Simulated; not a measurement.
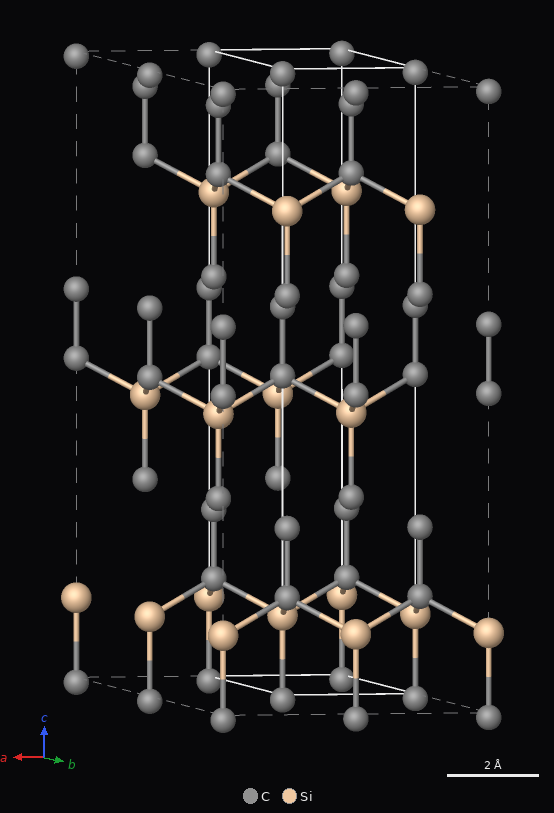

An orthographic ball-and-stick view of the structure, from a general direction. The solid box is one conventional unit cell, and 2×2×1 cells are shown.

SiC₃, space group R3m (No. 160), a = 2.93 Å, b = 2.93 Å, c = 14.01 Å, α = 90.00°, β = 90.00°, γ = 120.00°.

Theory: DFT, HSE06, plane waves, PAW. Numerical settings: plane waves up to 420 eV, k-points about 0.31 Å⁻¹ apart, no spin polarisation.

### Does it come out as a metal, or with a gap?

A semiconductor at this level, with a gap of 2.76 eV, indirect; the smallest direct gap is 3.97 eV.

### Under what pressure is the structure?

The computed pressure is -19.2 GPa (stretched: it would shrink). The stress isn't hydrostatic: its largest component is 25.2 GPa in size.

The cell started as a structure type filled with these elements by a generator (whether the compound takes this form wasn't checked). The cell was then strained or its atoms displaced on purpose. It was the input of a calculation with the program.

At this level of theory the cell isn't at rest (stretched, at -19 GPa), so its distances can differ from those at equilibrium, the more so the softer the solid.

The HSE06 single point behind this (4 atoms in its input) took 90 s (wall time) on 4 threads (processor not recorded). The program was a development build.
